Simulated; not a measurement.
**Run report: SnSe, molecular dynamics (part 3 of 3)**

Continued. System: SnSe (disordered cell, 16 atoms in the cell). Method: DFT PBE+D3(BJ), scalar-relativistic, plane waves, PAW, no spin polarisation; cutoff 320 eV, 1×1×1 k-mesh, Fermi–Dirac smearing of 0.1896 eV. It belongs to a series of runs on one base structure; here: Langevin dynamics at 2200 K from a random packing.

Geometry of the input (Å; fractional positions):
```
7.8767  0.1207  0.2300
0.1207  7.9387  -0.0372
0.2300  -0.0372  7.9331
Sn 0.3041  0.3432  0.3524
Sn 0.9691  0.8265  0.4340
Sn 0.8653  0.8845  0.8883
Sn 0.5695  0.0390  0.7725
Sn 0.7713  0.0441  0.1948
Sn 0.3354  0.9872  0.2064
Sn 0.2529  0.1516  0.6207
Sn 0.4189  0.4145  0.9153
Se 0.1457  0.5460  0.7697
Se 0.6284  0.5938  0.1053
Se 0.9653  0.2412  0.5084
Se 0.7593  0.6448  0.6647
Se 0.0821  0.7719  0.1167
Se 0.5433  0.2986  0.5725
Se 0.1079  0.1979  0.9812
Se 0.2901  0.8174  0.4831
```

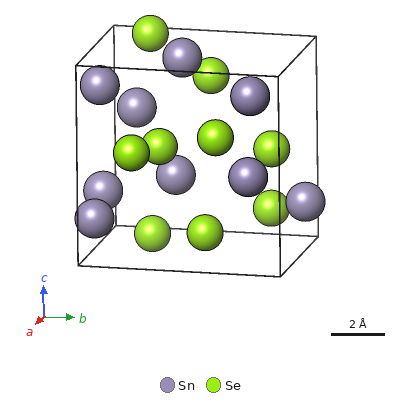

Figure 1. The geometry at step 18 of the log (spheres-only view of the cell of the calculation, seen slightly off an axis).

**Trajectory as extended XYZ, continued**
```
16
Lattice="7.8767 0.1207 0.2300 0.1207 7.9387 -0.0372 0.2300 -0.0372 7.9331" Properties=species:S:1:pos:R:3:forces:R:3 step=11 time_fs=33.0 energy=-91949.47048 temperature=3021.0 pressure_GPa=2.43
Sn    2.4716    2.7109    2.7426   -0.3760   2.0193  -0.9138
Sn    7.7931    6.7927    3.9624    0.0602   0.8523  -0.2184
Sn    7.2645    6.8893    7.1085    0.4954  -0.0054  -0.6103
Sn    4.6526    0.3724    6.4302   -0.1532   0.2333   0.1444
Sn    6.1711    0.4149    1.6869   -0.0020   0.5041   0.3248
Sn    2.8075    7.9187    1.8732    0.6748  -0.2427  -2.2308
Sn    2.1805    1.2437    5.1631   -1.2720  -0.6913   1.2128
Sn    3.4597    3.3201    7.4833    1.8801  -0.2950   1.1650
Se    1.5320    4.1766    6.2865   -1.0439   0.9190  -0.6942
Se    4.9171    4.6357    1.0787   -0.5129   0.2345  -0.5031
Se    7.6525    2.0897    4.4978    0.2306  -0.4456  -0.7341
Se    6.2681    5.1962    5.2471   -0.8371  -0.9310   0.1329
Se    0.6098    6.1304    0.9908    0.3836  -0.3066   0.8305
Se    4.6294    2.6681    4.4972    0.3617   0.0629   0.1920
Se    1.2546    1.6438    7.9386   -0.3982  -0.5601   0.5392
Se    2.5856    6.6170    3.9933    0.5085  -1.3476   1.3634
16
Lattice="7.8767 0.1207 0.2300 0.1207 7.9387 -0.0372 0.2300 -0.0372 7.9331" Properties=species:S:1:pos:R:3:forces:R:3 step=12 time_fs=36.0 energy=-91949.46655 temperature=2779.9 pressure_GPa=2.33
Sn    2.4676    2.7317    2.7279   -0.2933   1.9474  -0.6320
Sn    7.7927    6.7993    3.9816    0.1566   0.9071  -0.2723
Sn    7.2806    6.8652    7.1103    0.4322   0.0614  -0.6507
Sn    4.6541    0.3633    6.4640   -0.1524   0.2290   0.1002
Sn    6.1617    0.4094    1.6851    0.0053   0.4793   0.3253
Sn    2.8021    7.9366    1.8744    0.6856  -0.2981  -2.1070
Sn    2.1722    1.2545    5.1793   -1.1456  -0.6194   0.9825
Sn    3.4508    3.3181    7.4992    2.1616  -0.3769   1.2003
Se    1.5391    4.1527    6.3086   -1.2801   1.0861  -0.9275
Se    4.9049    4.6075    1.0851   -0.4602   0.2501  -0.4422
Se    7.6332    2.1020    4.5300    0.2770  -0.5040  -0.7554
Se    6.2706    5.1843    5.2362   -0.8614  -0.9534   0.1652
Se    0.6089    6.1323    1.0007    0.3666  -0.2922   0.8937
Se    4.6608    2.6749    4.4794    0.1577  -0.0137   0.2147
Se    1.2805    1.6443    7.9416   -0.4892  -0.6346   0.6036
Se    2.5968    6.6191    3.9950    0.4391  -1.2675   1.3011
16
Lattice="7.8767 0.1207 0.2300 0.1207 7.9387 -0.0372 0.2300 -0.0372 7.9331" Properties=species:S:1:pos:R:3:forces:R:3 step=13 time_fs=39.0 energy=-91949.38985 temperature=2777.3 pressure_GPa=2.45
Sn    2.4665    2.7532    2.7137   -0.2323   1.8959  -0.3888
Sn    7.7934    6.8040    3.9985    0.2402   0.9488  -0.2964
Sn    7.2954    6.8444    7.1122    0.3880   0.1090  -0.6646
Sn    4.6611    0.3560    6.4912   -0.1397   0.2094   0.0742
Sn    6.1547    0.4084    1.6880    0.0074   0.4501   0.3144
Sn    2.7958    7.9550    1.8863    0.7321  -0.2961  -2.1045
Sn    2.1747    1.2651    5.1936   -1.0788  -0.5613   0.7668
Sn    3.4459    3.3146    7.5128    2.4840  -0.4810   1.2544
Se    1.5492    4.1264    6.3348   -1.5802   1.2789  -1.1942
Se    4.8933    4.5786    1.0851   -0.3759   0.2848  -0.3566
Se    7.6191    2.1100    4.5572    0.3399  -0.5603  -0.7659
Se    6.2698    5.1733    5.2269   -0.8713  -0.9658   0.1936
Se    0.6130    6.1411    1.0128    0.3389  -0.2798   0.9282
Se    4.6962    2.6765    4.4590   -0.0161  -0.0563   0.2184
Se    1.3086    1.6420    7.9430   -0.5944  -0.6999   0.6723
Se    2.6147    6.6219    3.9899    0.3583  -1.2771   1.3481
16
Lattice="7.8767 0.1207 0.2300 0.1207 7.9387 -0.0372 0.2300 -0.0372 7.9331" Properties=species:S:1:pos:R:3:forces:R:3 step=14 time_fs=42.0 energy=-91949.25835 temperature=2695.2 pressure_GPa=2.59
Sn    2.4691    2.7718    2.7010   -0.1945   1.8471  -0.1991
Sn    7.7988    6.8023    4.0153    0.3111   1.0162  -0.3377
Sn    7.3078    6.8214    7.1091    0.3569   0.1470  -0.6426
Sn    4.6650    0.3492    6.5151   -0.1027   0.1850   0.0691
Sn    6.1432    0.4078    1.6891    0.0246   0.4151   0.2970
Sn    2.7935    7.9691    1.9001    0.7665  -0.2253  -2.2006
Sn    2.1828    1.2710    5.2017   -1.0622  -0.4928   0.5855
Sn    3.4429    3.3121    7.5267    2.7736  -0.6043   1.2878
Se    1.5556    4.0995    6.3619   -1.8859   1.4629  -1.4419
Se    4.8836    4.5506    1.0828   -0.2638   0.3487  -0.2579
Se    7.6024    2.1172    4.5829    0.4276  -0.6305  -0.7682
Se    6.2657    5.1620    5.2086   -0.8934  -0.9938   0.2245
Se    0.6155    6.1518    1.0274    0.2965  -0.2588   0.9419
Se    4.7324    2.6752    4.4330   -0.1737  -0.0788   0.2198
Se    1.3305    1.6411    7.9410   -0.6880  -0.7601   0.7455
Se    2.6372    6.6285    3.9790    0.3066  -1.3770   1.4760
16
Lattice="7.8767 0.1207 0.2300 0.1207 7.9387 -0.0372 0.2300 -0.0372 7.9331" Properties=species:S:1:pos:R:3:forces:R:3 step=15 time_fs=45.0 energy=-91949.12664 temperature=2561.7 pressure_GPa=2.71
Sn    2.4737    2.7903    2.6927   -0.1701   1.7709  -0.0638
Sn    7.8047    6.7945    4.0265    0.3439   1.1002  -0.3680
Sn    7.3224    6.7969    7.1066    0.3141   0.1770  -0.6664
Sn    4.6675    0.3409    6.5424   -0.0707   0.1567   0.0663
Sn    6.1273    0.4092    1.6866    0.0454   0.3936   0.2905
Sn    2.7940    7.9757    1.9113    0.7757  -0.0914  -2.3142
Sn    2.1890    1.2721    5.2040   -1.0539  -0.4250   0.4507
Sn    3.4437    3.3058    7.5403    2.9429  -0.7404   1.2510
Se    1.5603    4.0746    6.3879   -2.1391   1.6043  -1.6263
Se    4.8702    4.5238    1.0803   -0.1138   0.4406  -0.1334
Se    7.5776    2.1241    4.6079    0.5265  -0.7139  -0.7569
Se    6.2542    5.1547    5.1826   -0.9194  -1.0190   0.2631
Se    0.6113    6.1627    1.0446    0.2754  -0.2625   0.9576
Se    4.7644    2.6755    4.4077   -0.3139  -0.0877   0.2232
Se    1.3442    1.6395    7.9395   -0.7438  -0.8018   0.8035
Se    2.6499    6.6326    3.9676    0.2997  -1.4999   1.6224
16
Lattice="7.8767 0.1207 0.2300 0.1207 7.9387 -0.0372 0.2300 -0.0372 7.9331" Properties=species:S:1:pos:R:3:forces:R:3 step=16 time_fs=48.0 energy=-91948.98327 temperature=2231.8 pressure_GPa=2.81
Sn    2.4797    2.8085    2.6886   -0.1560   1.6862   0.0424
Sn    7.8068    6.7849    4.0274    0.3594   1.1728  -0.3516
Sn    7.3400    6.7771    7.1072    0.2730   0.1956  -0.7393
Sn    4.6734    0.3340    6.5701   -0.0663   0.1349   0.0448
Sn    6.1082    0.4088    1.6843    0.0451   0.3994   0.2941
Sn    2.7971    7.9803    1.9251    0.7767   0.0862  -2.4637
Sn    2.1892    1.2661    5.2051   -1.0292  -0.3643   0.3531
Sn    3.4463    3.2980    7.5488    3.0545  -0.9286   1.1909
Se    1.5673    4.0524    6.4116   -2.4141   1.7389  -1.8057
Se    4.8512    4.5010    1.0704    0.0874   0.5624   0.0328
Se    7.5496    2.1295    4.6271    0.6216  -0.7888  -0.7327
Se    6.2417    5.1538    5.1593   -0.9460  -1.0418   0.3011
Se    0.6066    6.1801    1.0632    0.2889  -0.3075   0.9573
Se    4.7934    2.6752    4.3857   -0.4397  -0.0911   0.2307
Se    1.3538    1.6330    7.9396   -0.7551  -0.8081   0.8386
Se    2.6562    6.6316    3.9538    0.2999  -1.6462   1.8068
16
Lattice="7.8767 0.1207 0.2300 0.1207 7.9387 -0.0372 0.2300 -0.0372 7.9331" Properties=species:S:1:pos:R:3:forces:R:3 step=17 time_fs=51.0 energy=-91948.85407 temperature=2086.7 pressure_GPa=2.99
Sn    2.4833    2.8271    2.6901   -0.1447   1.5944   0.1008
Sn    7.8108    6.7744    4.0221    0.3423   1.2144  -0.3085
Sn    7.3585    6.7639    7.1076    0.2620   0.1989  -0.7860
Sn    4.6808    0.3296    6.5961   -0.0875   0.1246   0.0051
Sn    6.0890    0.4028    1.6860    0.0434   0.4172   0.2978
Sn    2.8073    7.9836    1.9406    0.7517   0.2987  -2.6448
Sn    2.1817    1.2595    5.2052   -0.9596  -0.3169   0.3217
Sn    3.4482    3.2959    7.5531    3.0271  -1.1537   1.0689
Se    1.5697    4.0397    6.4323   -2.6299   1.8292  -1.9347
Se    4.8326    4.4833    1.0518    0.3315   0.7203   0.2428
Se    7.5237    2.1331    4.6521    0.6796  -0.8475  -0.7134
Se    6.2322    5.1550    5.1413   -0.9634  -1.0441   0.3199
Se    0.6033    6.1919    1.0834    0.3072  -0.3514   0.9156
Se    4.8222    2.6783    4.3653   -0.5591  -0.0867   0.2373
Se    1.3547    1.6272    7.9430   -0.7092  -0.7851   0.8600
Se    2.6610    6.6325    3.9429    0.3082  -1.8125   2.0178
16
Lattice="7.8767 0.1207 0.2300 0.1207 7.9387 -0.0372 0.2300 -0.0372 7.9331" Properties=species:S:1:pos:R:3:forces:R:3 step=18 time_fs=54.0 energy=-91948.76223 temperature=1838.4 pressure_GPa=3.05
Sn    2.4830    2.8461    2.6962   -0.1322   1.5011   0.1202
Sn    7.8149    6.7645    4.0181    0.3180   1.2458  -0.2773
Sn    7.3724    6.7538    7.1037    0.3037   0.1844  -0.7266
Sn    4.6862    0.3225    6.6202   -0.1165   0.1202  -0.0261
Sn    6.0709    0.3959    1.6907    0.0511   0.4240   0.2898
Sn    2.8175    7.9855    1.9550    0.7186   0.4852  -2.7823
Sn    2.1715    1.2555    5.2043   -0.8791  -0.2767   0.3285
Sn    3.4473    3.2958    7.5560    2.8998  -1.3631   0.9112
Se    1.5662    4.0375    6.4530   -2.7666   1.8859  -2.0039
Se    4.8192    4.4671    1.0322    0.5678   0.8763   0.4472
Se    7.4977    2.1310    4.6837    0.7081  -0.8974  -0.6979
Se    6.2223    5.1576    5.1264   -0.9862  -1.0436   0.3163
Se    0.6036    6.2003    1.1082    0.2829  -0.3685   0.8101
Se    4.8467    2.6871    4.3500   -0.6625  -0.0786   0.2404
Se    1.3512    1.6191    7.9502   -0.6392  -0.7529   0.8618
Se    2.6614    6.6346    3.9402    0.3319  -1.9420   2.1887
16
Lattice="7.8767 0.1207 0.2300 0.1207 7.9387 -0.0372 0.2300 -0.0372 7.9331" Properties=species:S:1:pos:R:3:forces:R:3 step=19 time_fs=57.0 energy=-91948.67061 temperature=1837.2 pressure_GPa=3.17
Sn    2.4830    2.8650    2.7030   -0.1200   1.4155   0.1408
Sn    7.8168    6.7564    4.0156    0.3084   1.2836  -0.2678
Sn    7.3778    6.7466    7.0966    0.3666   0.1655  -0.5991
Sn    4.6852    0.3186    6.6409   -0.1275   0.1245  -0.0329
Sn    6.0507    0.3914    1.6960    0.0592   0.4141   0.2656
Sn    2.8260    7.9886    1.9691    0.6917   0.6454  -2.9039
Sn    2.1635    1.2493    5.2043   -0.8268  -0.2232   0.3237
Sn    3.4414    3.2939    7.5582    2.8075  -1.5529   0.7746
Se    1.5606    4.0439    6.4755   -2.9007   1.9498  -2.0700
Se    4.8059    4.4486    1.0198    0.7615   0.9949   0.6189
Se    7.4683    2.1236    4.7173    0.7397  -0.9510  -0.6737
Se    6.2127    5.1610    5.1113   -1.0151  -1.0462   0.3076
Se    0.6079    6.2113    1.1331    0.2308  -0.3682   0.6742
Se    4.8678    2.7000    4.3447   -0.7543  -0.0732   0.2433
Se    1.3472    1.6086    7.9572   -0.5769  -0.7191   0.8578
Se    2.6602    6.6375    3.9406    0.3562  -2.0591   2.3409
16
Lattice="7.8767 0.1207 0.2300 0.1207 7.9387 -0.0372 0.2300 -0.0372 7.9331" Properties=species:S:1:pos:R:3:forces:R:3 step=20 time_fs=60.0 energy=-91948.63671 temperature=2058.9 pressure_GPa=3.31
Sn    2.4811    2.8864    2.7119   -0.1064   1.3318   0.1536
Sn    7.8162    6.7499    4.0130    0.3082   1.3061  -0.2522
Sn    7.3822    6.7413    7.0898    0.4028   0.1468  -0.5021
Sn    4.6829    0.3237    6.6611   -0.1285   0.1252  -0.0291
Sn    6.0353    0.3909    1.7011    0.0604   0.4025   0.2371
Sn    2.8343    7.9941    1.9802    0.6605   0.7172  -2.8999
Sn    2.1542    1.2432    5.2018   -0.7786  -0.1768   0.3154
Sn    3.4345    3.2934    7.5607    2.6120  -1.6711   0.5909
Se    1.5498    4.0582    6.4951   -2.9056   1.9612  -2.0655
Se    4.7980    4.4282    1.0118    0.9183   1.0827   0.7617
Se    7.4322    2.1144    4.7493    0.7799  -1.0099  -0.6357
Se    6.1996    5.1656    5.0962   -1.0334  -1.0251   0.3001
Se    0.6101    6.2251    1.1548    0.2019  -0.3705   0.5710
Se    4.8874    2.7169    4.3448   -0.8461  -0.0549   0.2443
Se    1.3477    1.5962    7.9604   -0.5150  -0.6865   0.8455
Se    2.6567    6.6380    3.9481    0.3696  -2.0787   2.3651
16
Lattice="7.8767 0.1207 0.2300 0.1207 7.9387 -0.0372 0.2300 -0.0372 7.9331" Properties=species:S:1:pos:R:3:forces:R:3 step=21 time_fs=63.0 energy=-91948.70271 temperature=2077.4 pressure_GPa=3.23
Sn    2.4773    2.9070    2.7231   -0.0934   1.2621   0.1476
Sn    7.8106    6.7413    4.0131    0.3203   1.3124  -0.2083
Sn    7.3870    6.7356    7.0870    0.4259   0.1079  -0.4479
Sn    4.6845    0.3348    6.6838   -0.1421   0.1262  -0.0368
Sn    6.0316    0.3916    1.7023    0.0652   0.4077   0.2239
Sn    2.8469    8.0003    1.9892    0.6126   0.6992  -2.7769
Sn    2.1407    1.2413    5.1966   -0.7144  -0.1558   0.3248
Sn    3.4301    3.2937    7.5658    2.1403  -1.6812   0.2824
Se    1.5305    4.0812    6.5082   -2.6368   1.8450  -1.8964
Se    4.7954    4.4098    1.0068    1.0565   1.1651   0.8843
Se    7.3960    2.1057    4.7753    0.8163  -1.0664  -0.5927
Se    6.1816    5.1670    5.0867   -1.0477  -0.9834   0.2911
Se    0.6049    6.2388    1.1800    0.1994  -0.3765   0.4764
Se    4.9034    2.7392    4.3425   -0.9356  -0.0280   0.2470
Se    1.3483    1.5798    7.9603   -0.4384  -0.6422   0.8064
Se    2.6486    6.6343    3.9618    0.3717  -1.9919   2.2744
16
Lattice="7.8767 0.1207 0.2300 0.1207 7.9387 -0.0372 0.2300 -0.0372 7.9331" Properties=species:S:1:pos:R:3:forces:R:3 step=22 time_fs=66.0 energy=-91948.82406 temperature=2450.0 pressure_GPa=3.20
Sn    2.4747    2.9235    2.7321   -0.0849   1.2282   0.1389
Sn    7.7997    6.7286    4.0170    0.3573   1.3196  -0.1666
Sn    7.3935    6.7262    7.0868    0.4274   0.0638  -0.4060
Sn    4.6907    0.3516    6.7047   -0.1497   0.1307  -0.0470
Sn    6.0312    0.3866    1.7046    0.0863   0.4074   0.2081
Sn    2.8664    8.0095    1.9975    0.5520   0.6150  -2.5978
Sn    2.1251    1.2442    5.1893   -0.6355  -0.1682   0.3533
Sn    3.4265    3.2908    7.5749    1.4625  -1.6099  -0.1213
Se    1.5069    4.1127    6.5102   -2.1552   1.6219  -1.6117
Se    4.7908    4.3957    1.0057    1.1868   1.2564   0.9976
Se    7.3669    2.0968    4.7937    0.8472  -1.1226  -0.5475
Se    6.1605    5.1625    5.0825   -1.0703  -0.9375   0.2838
Se    0.5920    6.2532    1.2068    0.2096  -0.3703   0.3923
Se    4.9219    2.7622    4.3323   -1.0224  -0.0079   0.2419
Se    1.3436    1.5653    7.9589   -0.3606  -0.5921   0.7573
Se    2.6407    6.6265    3.9746    0.3492  -1.8343   2.1240
16
Lattice="7.8767 0.1207 0.2300 0.1207 7.9387 -0.0372 0.2300 -0.0372 7.9331" Properties=species:S:1:pos:R:3:forces:R:3 step=23 time_fs=69.0 energy=-91948.95804 temperature=2361.1 pressure_GPa=2.89
Sn    2.4729    2.9352    2.7357   -0.0884   1.2274   0.1326
Sn    7.7864    6.7175    4.0219    0.4118   1.3019  -0.1246
Sn    7.3969    6.7139    7.0844    0.4106   0.0231  -0.3438
Sn    4.6970    0.3681    6.7257   -0.1485   0.1247  -0.0444
Sn    6.0294    0.3778    1.7134    0.1102   0.3891   0.1706
Sn    2.8855    8.0224    2.0059    0.4957   0.4265  -2.3242
Sn    2.1103    1.2513    5.1800   -0.5483  -0.2127   0.3811
Sn    3.4205    3.2845    7.5820    0.8730  -1.4894  -0.4565
Se    1.4818    4.1469    6.5074   -1.6974   1.3951  -1.3456
Se    4.7880    4.3839    1.0029    1.2663   1.3174   1.0569
Se    7.3418    2.0882    4.8022    0.8850  -1.1718  -0.4979
Se    6.1333    5.1573    5.0806   -1.0762  -0.8735   0.2615
Se    0.5786    6.2748    1.2288    0.2197  -0.3520   0.3340
Se    4.9457    2.7800    4.3144   -1.1028   0.0129   0.2264
Se    1.3405    1.5511    7.9606   -0.3038  -0.5420   0.7013
Se    2.6381    6.6109    3.9924    0.2934  -1.5766   1.8724
16
Lattice="7.8767 0.1207 0.2300 0.1207 7.9387 -0.0372 0.2300 -0.0372 7.9331" Properties=species:S:1:pos:R:3:forces:R:3 step=24 time_fs=72.0 energy=-91949.10112 temperature=2344.4 pressure_GPa=2.55
Sn    2.4722    2.9470    2.7331   -0.1022   1.2229   0.1265
Sn    7.7766    6.7098    4.0235    0.4217   1.2350  -0.0530
Sn    7.3961    6.7054    7.0811    0.3820  -0.0237  -0.3047
Sn    4.7032    0.3805    6.7491   -0.1602   0.1122  -0.0360
Sn    6.0301    0.3724    1.7245    0.1290   0.3710   0.1292
Sn    2.9025    8.0362    2.0122    0.4384   0.1922  -2.0044
Sn    2.0959    1.2620    5.1733   -0.4543  -0.2635   0.3855
Sn    3.4147    3.2773    7.5863    0.5421  -1.3025  -0.6053
Se    1.4561    4.1757    6.5065   -1.3293   1.1973  -1.1329
Se    4.7942    4.3764    1.0070    1.1878   1.2834   0.9790
Se    7.3145    2.0795    4.8042    0.9469  -1.2188  -0.4338
Se    6.1011    5.1543    5.0786   -1.0378  -0.7731   0.2206
Se    0.5639    6.2988    1.2421    0.2416  -0.3416   0.3068
Se    4.9720    2.7913    4.2938   -1.1818   0.0516   0.2055
Se    1.3366    1.5358    7.9684   -0.2614  -0.4785   0.6501
Se    2.6357    6.5914    4.0153    0.2370  -1.2652   1.5669
```

**Summary**

```tsv
quantity	value
outcome	finished
mean temperature over the second half	2315 K
trajectory	24 steps, 72 fs
ensemble	nvt_langevin
temperature in the input	2200.0 K
time step	3.0 fs
electrons treated	240
potential energy (free energy of the electrons) (last step)	−91949.1011 eV
Fermi energy (last step)	7.243 eV
pressure (without the kinetic term) (last step)	1.51 GPa
largest force (length of the vector) (last step)	2.118 eV/Å
hardware	2 threads of Intel Xeon @ 2.50GHz (Skylake/Cascade Lake), 189 GiB of memory available, shared host
wall time	1.9 min (CPU time 3.4 min)
peak memory	0.62 GiB
```

**Remarks**

The k-point mesh is coarse (a preliminary or cheap run), so energies and forces are approximate. Notes on the run: the cutoff is below the recommended one; the SCF threshold is loose for the printed forces; the SCF threshold is looser than advised for the printed stress. So short a trajectory is not equilibrated. The logged temperature at the start can lie below the typed one, since it is counted over all degrees of freedom.
